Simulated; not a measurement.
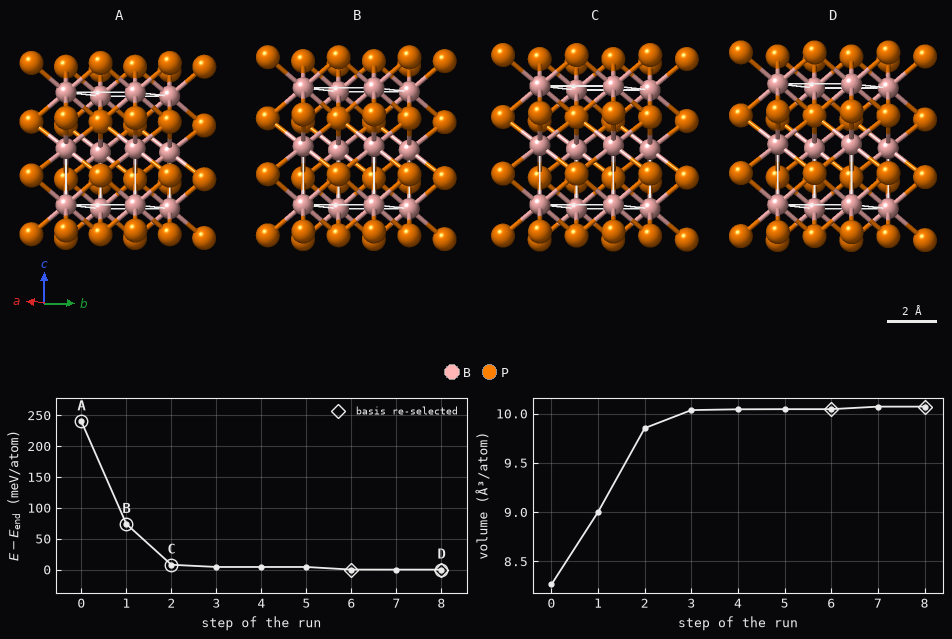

Frames of a relaxation of solid BP (built on the NiAs type), marked on the history of the run. A ball-and-stick model of the cell of the calculation, seen from a free direction.

Method: DFT, PBEsol, plane waves, PAW. (plane-wave cutoff 420 eV; k-point mesh 9 × 9 × 4; occupations fermi dirac; smearing width 0.03 eV; no spin polarisation; cell and atoms relaxed; force threshold 0.01 eV/Å; at most 120 steps)

**What happens along the run?**

After 6 accepted moves (8 points after the start) the energy has fallen by 240 meV per atom. All forces vanish by symmetry, so only the cell relaxes. The pressure goes from 49.75 to 0.03 GPa. At 2 points the geometry stayed and the basis and grid were re-selected for the new cell (energy shift of 4.2 meV per atom at most each time). No atom moves by more than 0.005 Å relative to the cell. Cell: a = b 2.861 → 3.050 Å (+6.6 %), c 4.664 → 5.002 Å (+7.2 %). Volume +21.8 %. Near-neighbour distances that change, for instance: B–P 2.022 → 2.160 Å. The space group stays P6_3/mmc (No. 194). Energy changes below include the shifts from bases selected anew. From step 0 to 1: volume +8.9 %, energy −166 meV per atom. From step 1 to 2: volume +9.5 %, energy −66.0 meV per atom. From step 2 to 8: volume +2.2 %, energy −7.9 meV per atom.

The PBEsol relaxation behind this (4 atoms in its input) needed 4.1 s (wall time) on 2 threads of AMD EPYC 7R13 (Zen 3), with a peak memory of 0.46 GiB. The command was `dft run input.yaml --threads 2 --pin off --max-ram 29491MiB --backend cpu --events-out ev --progress --plain --runs-dir out`. The host was shared with other jobs. The program was a development build.
